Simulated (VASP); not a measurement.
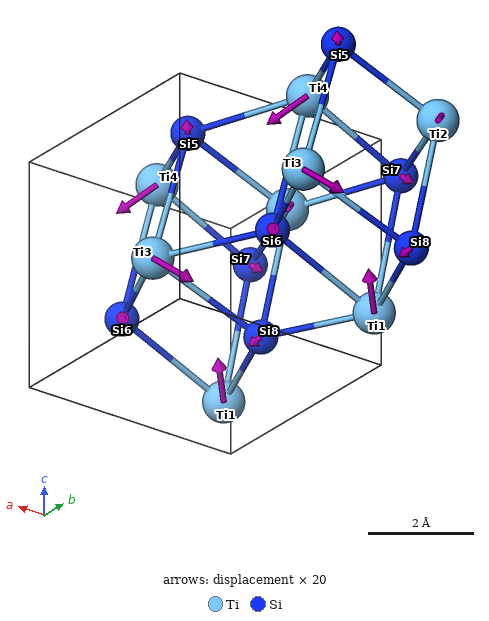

A relaxation of solid TiSi (a generated structure, set up in P2_13). The starting structure is drawn; purple arrows show the displacements (the part carried along by the change of the cell is left out), 20 times their true length.

A ball-and-stick model of the cell of the calculation, repeated 1 × 2 × 1 with one cell outlined, seen from a free direction.

The run lets cell and atoms move.

Level of theory: Kohn-Sham DFT of a periodic cell, PBE, VASP PAW PBE potentials, recommended in VASP 6.6.1.

The input:
```
SYSTEM = TiSi
  ALGO = Fast
  EDIFF = 1E-4
  EDIFFG = -0.08
  ENCUT = 520
  GGA = PE
  IBRION = 2
  ISIF = 3
  ISMEAR = 0
  KPAR = 2
  LASPH = .True.
  LCHARG = .False.
  LREAL = .False.
  LWAVE = .False.
  NELM = 60
  NSW = 24
  PREC = Normal
  SIGMA = 0.15
```

Run as
```bash
cat potpaw_PBE.64/Ti_sv/POTCAR potpaw_PBE.64/Si/POTCAR > POTCAR
mpirun -np 2 vasp_std > vasp.out
```

Question: Which element moves most?

Answer: Titanium: up to 0.049 Å, against 0.016 Å for silicon.

Question: Describe the change and its energy.

Answer: The largest moves relative to the cell, 0.049 Å, are those of Ti1, Ti2, Ti3 and Ti4. Ti2 goes along [−1 −1 1]. By element the largest moves are Ti 0.049 Å, Si 0.016 Å. The volume changes by +9.5 %, with a = b = c 4.820 → 4.968 Å (+3.1 %). Near-neighbour distances that change, for instance: Ti1–Si5 2.463 → 2.572 Å, Ti1–Si6 2.513 → 2.616 Å, Ti1–Ti2 2.956 → 3.052 Å, Ti1–Si6 (another image) 2.701 → 2.740 Å. The space group stays P2_13 (No. 198). The energy falls by 81.0 meV per atom in 8 geometry steps. The largest force component goes from 0.63 to 0.025 eV/Å. The pressure goes from 16.35 to 0.53 GPa. It ran on 2 threads of AMD EPYC 9R45 (Zen 5), with other jobs on the host.

Timing: the PBE cell relaxation behind this (8 atoms in its input) took 2.2 min of wall time on 2 MPI ranks of AMD EPYC 9R45 (Zen 5). The machine was shared with other jobs, which can slow a run.
